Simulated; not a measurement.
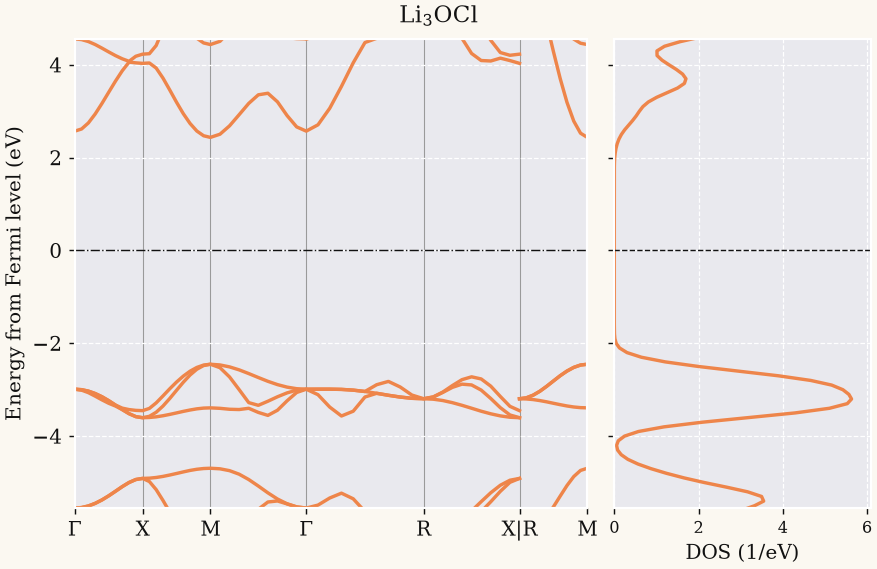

Band structure and density of states. Energies are counted from the Fermi level. The DOS curve is built from the levels of the k mesh with Gaussians 0.55 eV wide, which also blur the band edges; ripples of that width can come from the mesh.

Which Bravais lattice do the labels of the path belong to?

A simple cubic lattice: the path Γ–X–M–Γ–R–X|R–M runs through the special points of its Brillouin zone.

System: cubic antiperovskite-type Li₃OCl, space group Pm-3m, 5 atoms in the cell, relaxed with r2SCAN.

```cif
data_structure
_symmetry_space_group_name_H-M 'Pm-3m'
_symmetry_Int_Tables_number 221
_cell_length_a 3.8490
_cell_length_b 3.8490
_cell_length_c 3.8490
_cell_angle_alpha 90.000
_cell_angle_beta 90.000
_cell_angle_gamma 90.000
_cell_volume 57.02
loop_
_atom_site_label
_atom_site_type_symbol
_atom_site_symmetry_multiplicity
_atom_site_Wyckoff_symbol
_atom_site_fract_x
_atom_site_fract_y
_atom_site_fract_z
_atom_site_occupancy
Cl1 Cl 1 a 0.00000 0.00000 0.00000 1
O1 O 1 b 0.50000 0.50000 0.50000 1
Li1 Li 3 c 0.50000 0.50000 0.00000 1
```

PBE, built-in PAW set, no spin polarisation, no spin-orbit coupling, 6×6×6 k mesh, 420 eV cutoff, Fermi-Dirac smearing of 0.02 eV.

What does the band structure say about the gap?

An insulator. The gap along this path is 4.89 eV and direct: both edges lie at M.

Where is the tallest peak of the filled states in the window?

Within the window shown, the tallest peak of the filled states lies 0.7 eV under the valence-band top, at about 5.6 states per eV and cell.

LDA, GGA and most meta-GGA functionals understate gaps. The cell was built by a generator and needn't be a form met in nature.

The PBE band structure behind this (5 atoms in its input) took 0.91 s (wall time) on 4 threads of Intel Xeon Platinum 8259CL (Skylake/Cascade Lake). The command was `dft run input.yaml --threads 4 --pin off --max-ram 7372MiB --backend cpu --events-out ev --progress --plain --runs-dir out`. The host was shared with other jobs. The program was a development build.
